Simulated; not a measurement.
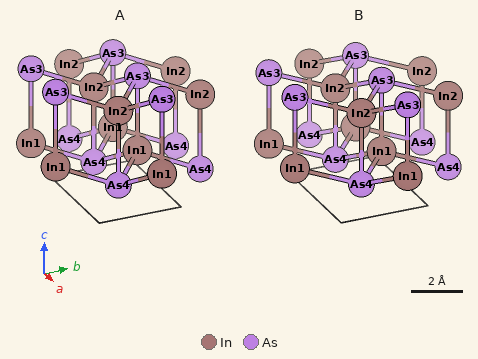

Two geometries of a free-standing layer of InAs (a generated structure, set up in P-3m1) (coarse preliminary run), drawn at one scale. One is the start of a relaxation, the other its converged end. Style: ball-and-stick. Shown: the 2 × 1 repeat of the cell, outlined in the plane, without the vacuum, slightly off an axis.

The calculation used an electronic-structure code, DFT PBE, scalar-relativistic, plane waves, PAW. (plane-wave cutoff 420 eV; k-point mesh 6 × 6 × 1; occupations gaussian; smearing width 0.1 eV; no spin polarisation; cell and atoms relaxed; force threshold 0.04 eV/Å; at most 70 steps)

Q: Which of the two is the end point?

A: Structure A is the relaxed one. After 4 accepted moves (5 points after the start) the energy has fallen by 58.3 meV per atom. The largest force component goes from 0.14 to 0.021 eV/Å. At 1 point the geometry stayed and the basis and grid were re-selected for the new cell (energy shift of 0.6 meV per atom at most each time). The largest moves relative to the cell and the layer's centre, 0.12 Å, are those of As3 and As4. As3 goes along the normal (+c). By element the largest moves are As 0.12 Å, In 0.01 Å. In the plane the drawn cell goes a 9.303 → 8.781 Å (−5.6 %), b 4.652 → 4.390 Å (−5.6 %). Some distances before and after: In1–As3 2.868 → 3.003 Å, In1–As4 2.791 → 2.681 Å. Among the angles between lasting bonds that change: As3–In1–As4 105.8° → 109.0°, In1–As3–In2 74.2° → 71.0°, As4–In1–As4 112.9° → 110.0°. The program noted that it reset the height of the cell. The run took 75 s on 1 thread of Arm Neoverse V1 (shared host), peak memory 0.68 GiB.
